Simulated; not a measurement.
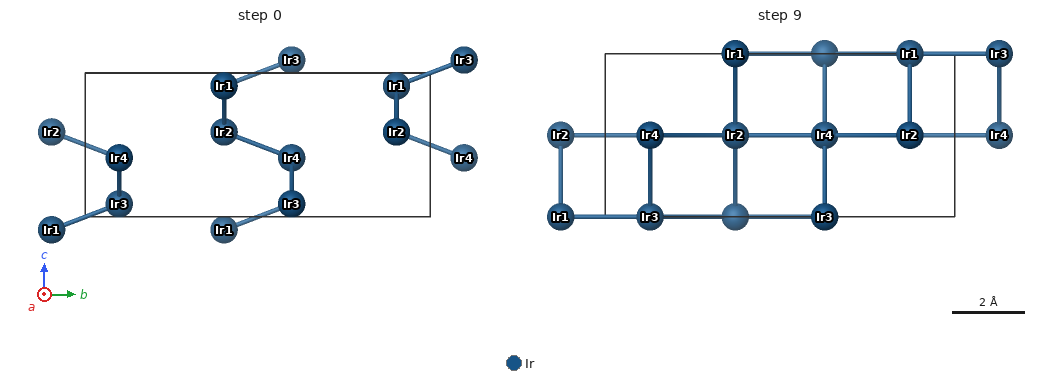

The structure of a crystal of Ir (built on the black phosphorus_64 type) (coarse preliminary run) before (left) and after (right) a relaxation, at one scale.

A ball-and-stick model of the conventional cell (2 times the calculation's cell), seen along the a axis. Lengths and directions refer to the drawn axes.

Case: black phosphorus type (Cmce, No. 64).

Computed with an electronic-structure code, DFT r2SCAN, scalar-relativistic, plane waves, PAW.

Input
```yaml
crystal:
  lattice:
    - [1.5276580251, -4.8460450948, 0.0]
    - [1.5276580251, 4.8460450948, 0.0]
    - [0.0, 0.0, 4.0429861934]
  atoms:
    - { symbol: Ir, position: [0.098, 0.902, 0.91] }
    - { symbol: Ir, position: [0.598, 0.402, 0.59] }
    - { symbol: Ir, position: [0.902, 0.098, 0.09] }
    - { symbol: Ir, position: [0.402, 0.598, 0.41] }
basis:
  ecutwfc: 500
kpoints:
  mp_grid: { grid: [6, 6, 4] }
hamiltonian:
  xc: r2scan
scf:
  occupations: { method: gaussian, width: 0.1 }
  lower_state_search: "off"
output:
  forces: true
  stress: true
  eigenvalues: true
relax:
  adjacent_minimum: "off"
  f_tol: 0.04
  max_steps: 70
  cell: { stress_tol: 0.4 }
```

Question: Summarise the run.

Answer: The largest moves relative to the cell, 0.51 Å, are those of Ir1, Ir2, Ir3 and Ir4. Ir4 goes along [0 1 3]. Cell: a 3.055 → 2.678 Å (−12.3 %), b 9.692 → 9.812 Å (+1.2 %), c 4.043 → 4.584 Å (+13.4 %). Volume +0.6 %. Near-neighbour distances that change, for instance: Ir1–Ir3 3.398 → 2.743 Å, Ir1–Ir2 2.002 → 2.655 Å, Ir1–Ir2 (another image) 3.145 → 2.654 Å, Ir1–Ir3 (another image) 2.034 → 2.512 Å. New near contacts form: Ir1–Ir3 (3.40 → 2.74 Å), Ir2–Ir4 (3.40 → 2.74 Å). Bond angles that change, for instance: Ir2–Ir1–Ir2 99.5° → 60.6°, Ir2–Ir1–Ir3 103.4° → 90.0°. The space group (tolerance 0.01 Å) goes from Cmce (No. 64) to Fmmm (No. 69). The energy falls by 5048 meV per atom in 8 accepted moves (9 points after the start). Largest force component: 17 eV/Å at the start, 0.0069 eV/Å at the end. Pressure: 202.86 GPa at the start and −0.08 GPa at the end. The SCF was repeated once at an unchanged geometry on a basis and grid sized afresh for the cell, which shifted the energy by 0.9 meV per atom at most.

Limits of the set-up: the k-point mesh may be coarse for a cell with partly filled bands.

The r2SCAN cell relaxation behind this (4 atoms in its input) needed 32 s on 4 threads (processor not recorded). The program was a development build.
